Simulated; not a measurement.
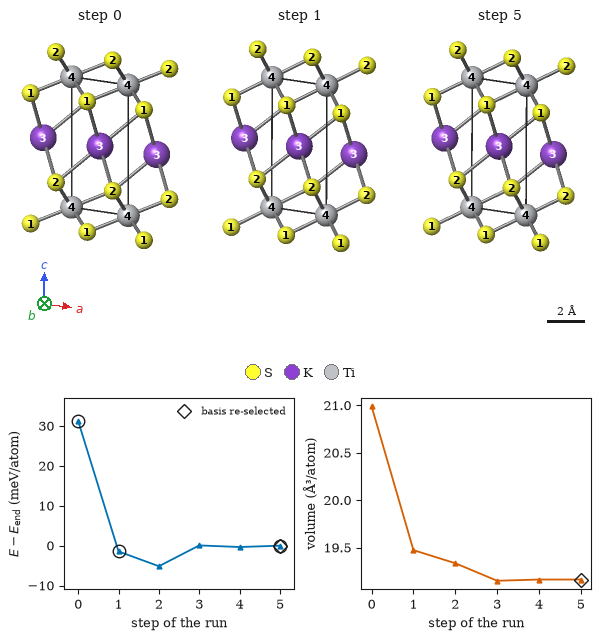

Frames of a relaxation of a crystal of KTiS₂ (a generated structure, set up in R-3m), marked on the history of the run. The picture is a ball-and-stick view of the cell of the calculation, seen along the b axis.

The start is a swapped structure.

These are results of DFT, PAW plane waves, r2SCAN, not measurements. Set-up: plane-wave cutoff 500 eV; k-point mesh 7 × 7 × 7; occupations fermi dirac; smearing width 0.0132 eV; no spin polarisation; cell and atoms relaxed; at most 40 steps.

What happens along the run?

Answer. Over 4 accepted moves (5 points after the start) the energy falls by 31.2 meV per atom. With the target pressure of 5 GPa, the enthalpy E + pV changes by −88.2 meV per atom. The largest force component goes from 1.6 to 0.00026 eV/Å. The pressure goes from 2.22 to 4.99 GPa. The SCF was repeated once at an unchanged geometry on a basis and grid sized afresh for the cell, which shifted the energy by 0.3 meV per atom at most. The largest moves relative to the cell, 0.16 Å, are those of S1 and S2. S1 goes along [−1 −2 −3]. K and Ti stay in place. The drawn cell changes as follows: a = b 3.677 → 3.522 Å (−4.2 %), c 7.477 → 7.420 Å (−0.8 %), α 104.2° → 103.7°; the volume changes by −8.7 %. Some distances before and after: S1–K3 3.168 → 2.983 Å, K3–K3 3.677 → 3.522 Å, S1–Ti4 2.455 → 2.460 Å. Bond angles that change, for instance: S1–Ti4–S1 97.0° → 91.4°, Ti4–S1–Ti4 97.0° → 91.4°, S1–Ti4–S2 83.0° → 88.6°. The space group stays R-3m (No. 166). The run took about 100 core-seconds on a shared host. Energy changes below include the shifts from bases selected anew. From step 0 to 1: S atoms move most (0.20 Å), volume −7.2 %, energy −32.7 meV per atom. From step 1 to 5: S atoms move most (0.04 Å), volume −1.6 %, energy +1.4 meV per atom.

| step | E − E(0), meV/atom | largest force component, eV/Å | pressure, GPa | volume, Å³/atom | note |
| --- | --- | --- | --- | --- | --- |
| 0 | 0.00 | 1.5566 | 2.22 | 20.988 |  |
| 1 | -32.69 | 0.6259 | 2.61 | 19.474 |  |
| 2 | -36.40 | 0.0711 | 4.16 | 19.336 |  |
| 3 | -31.18 | 0.0070 | 5.07 | 19.151 |  |
| 4 | -31.58 | 0.0001 | 5.00 | 19.164 |  |
| 5 | -31.25 | 0.0003 | 4.99 | 19.164 | same geometry, new basis |
